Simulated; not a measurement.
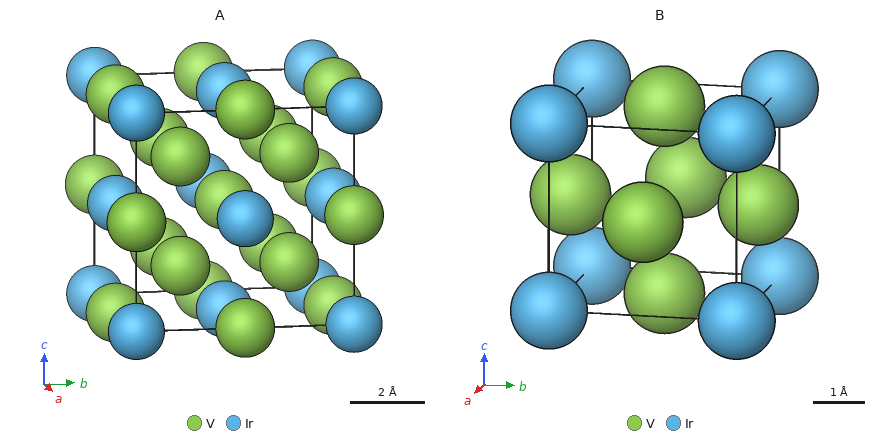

Two structures of V$_{3}$Ir, each relaxed to rest (conventional cells in solid outline, small ones repeated, not to one scale). Method: DFT PBE, scalar-relativistic, plane waves, PAW, without spin polarisation.

Give the type and space group of each.

A: D0₃ (BiF₃ or Fe₃Al type), Fm-3m. B: Cu₃Au (L1₂) type, Pm-3m.

Which has the lower energy, and by how much?

A is lower, by 223 meV/atom at this level of theory (energies at zero smearing). Volumes: A 13.5, B 13.9 Å³/atom.

One or both may be structure types tried for this composition rather than known phases.

Cost: of two timed runs behind this (PBE cell relaxation), the shorter took 30 s of wall time and the longer 34 s, on one thread of Arm Neoverse V2. Shared hosts; development build.
